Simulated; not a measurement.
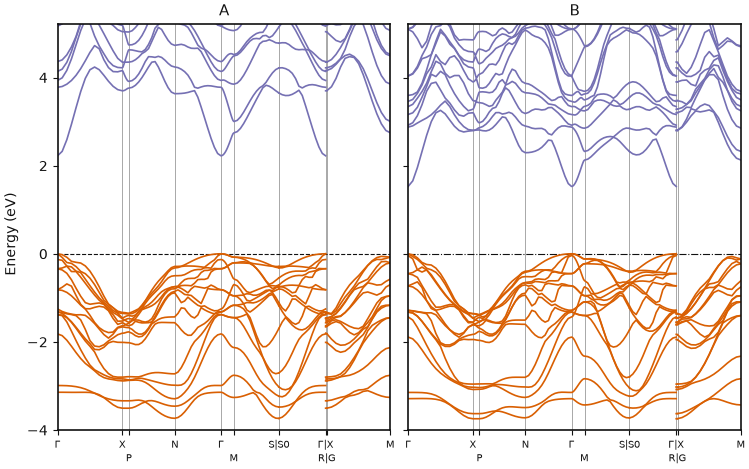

Band structures of two compounds with space group I-4m2 and 10 atoms in the cell that differ in one element, each in its own cell. Zero is the valence-band top, or the Fermi level for a metal. Computed with an electronic-structure code: DFT PBE, scalar-relativistic, plane waves, PAW, no spin polarisation.

Which panel is which compound? They are Mg3Cd2S5 and Mg3Cd2Te5.

A is Mg3Cd2S5; B is Mg3Cd2Te5. Gaps along the path: Mg3Cd2S5 2.22 eV (direct), at 24.2 Å³ per atom; Mg3Cd2Te5 1.53 eV (direct), at 35.2 Å³ per atom. Going from S to the heavier Te narrows the gap by 0.70 eV.

Mg3Cd2S5 and Mg3Cd2Te5: the structure is an invented one, so it need not be a known or stable phase. Spin-orbit coupling is left out, which matters for Te.

Run times: of two timed runs behind this (PBE single point), the shorter took 5.8 min of wall time and the longer 8.9 min, on 4 threads of AMD EPYC 7R43 (Zen 3) or Intel Xeon at 2.5 GHz (Skylake/Cascade Lake). Shared hosts; development build.
